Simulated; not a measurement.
System: Sr₃GeO.

Input

```
crystal:
  lattice:
    - [5.0451229494, 0.0, 0.0]
    - [0.0, 5.0451229494, 0.0]
    - [0.0, 0.0, 5.0451229494]
  atoms:
    - { symbol: Ge, position: [0.0, 0.0, 0.0] }
    - { symbol: O, position: [0.5, 0.5, 0.5] }
    - { symbol: Sr, position: [0.5, 0.5, 0.0] }
    - { symbol: Sr, position: [0.5, 0.0, 0.5] }
    - { symbol: Sr, position: [0.0, 0.5, 0.5] }
kpoints:
  mp_grid: { grid: [6, 6, 6] }
  band_path:
    path:
      - [0.0, 0.0, 0.0]
      - [0.0, 0.5, 0.0]
      - [0.5, 0.5, 0.0]
      - [0.5, 0.5, 0.5]
      - [0.0, 0.1, 0.0]
    npoints: 1
hamiltonian:
  xc: pbe
scf:
  occupations: { method: fermi_dirac, width: 0.02 }
  n_extra_bands: 10
magnetization:
  noncollinear: true
  spin_orbit: true
output:
  forces: true
  stress: true
  eigenvalues: true
  write_density: true
  write_potential: true
  elf: true
  volumetric_format: npy
```

Below, planes, directions and counts refer to the conventional cell (a = 5.05 Å, b = 5.05 Å, c = 5.05 Å, α = 90.00°, β = 90.00°, γ = 90.00°).

Space group Pm-3m; started from the antiperovskite prototype, which need not be the ambient phase.

These are results of an electronic-structure code, DFT, PBE with spin-orbit coupling, plane waves, PAW, not measurements.

> What can the converged valence pseudo-density and electron localisation function tell about the bonding?

Sr–O (2.52 Å): ρ is about 0.26 e/Å³ halfway; the ELF is about 0.10 at the midpoint: an ionic contact with no shared pair.
Sr–Ge (3.57 Å): ρ is about 0.1 e/Å³ halfway; the ELF peaks at about 0.70 in the valence shell of Ge, 1.4 Å from its nucleus, and drops to about 0.10 between the two atoms.

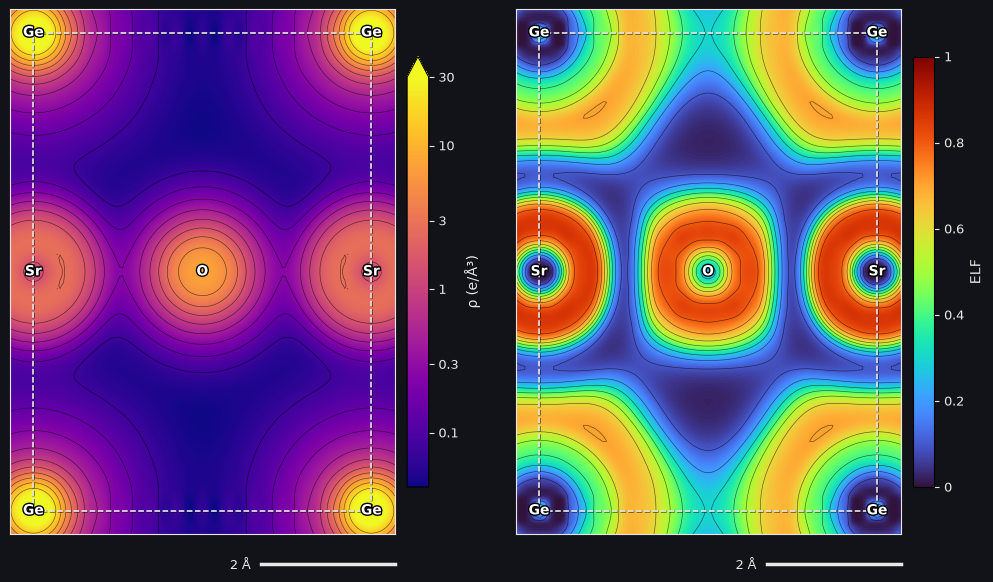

Computed valence pseudo-density and electron localisation function on the (101̄) plane of the conventional cell, in this order. 

The density is the valence pseudo-density of a PAW calculation; it isn't the true density close to the nuclei.

The run behind this (5 atoms in its input) took 2.7 s of wall time on one NVIDIA H100 GPU, with 2 threads of AMD EPYC 7R13 (Zen 3). The host was shared with other jobs. The program was a development build.
